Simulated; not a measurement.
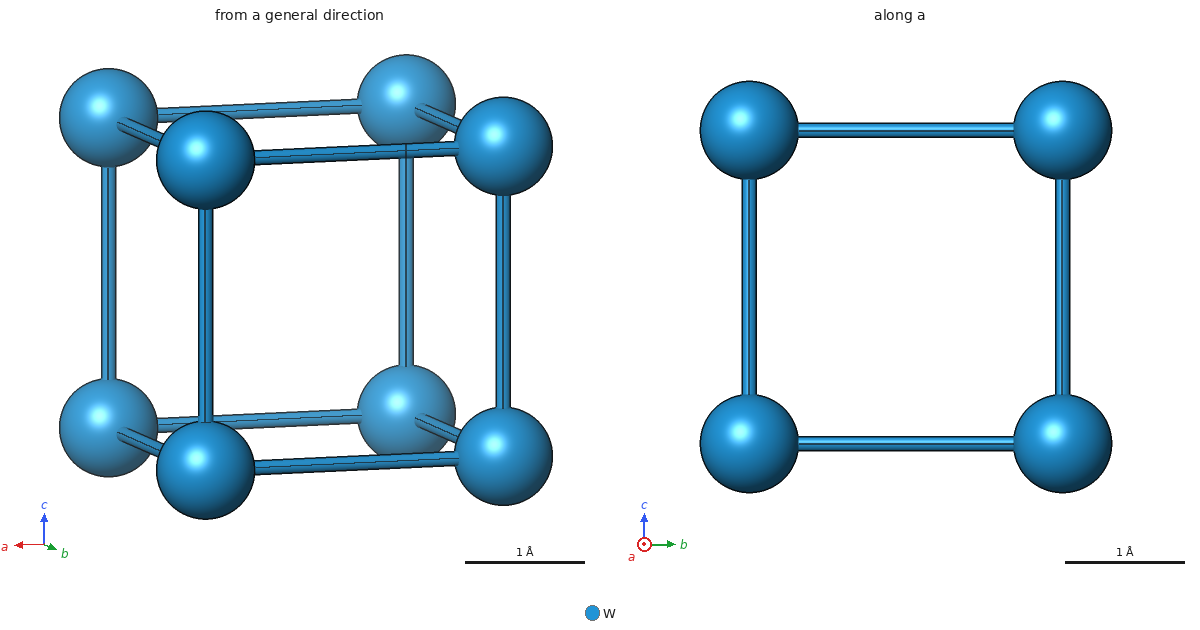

This ball-and-stick model is shown from a general direction and along the a axis. Thin lines show the conventional unit cell, with boundary atoms drawn in all their periodic places.

The cell is given by a = 2.64 Å, b = 2.64 Å, c = 2.64 Å, α = 90.00°, β = 90.00°, γ = 90.00°.

Contacts drawn as bonds: W–W up to 2.95 Å (cut-off distances).

### Give the number of atoms in the outlined cell.

1 (tungsten), counting shared atoms by their share.

### Identify the space group.

Pm-3m (No. 221), with W on 1a.

### Give the prototype.

Simple cubic (α-Po type).

### Is the bonded network molecular, chain-like, layered or three-dimensional?

The bonds build a three-dimensional framework.

Provenance: a textbook structure type filled with this element (whether it is the usual form wasn't checked). What is shown is the relaxed result from DFT PBE, scalar-relativistic, plane waves, PAW.

Timing: the PBE cell relaxation behind this took 10 s of wall time on one thread (processor not recorded). The program was a development build.
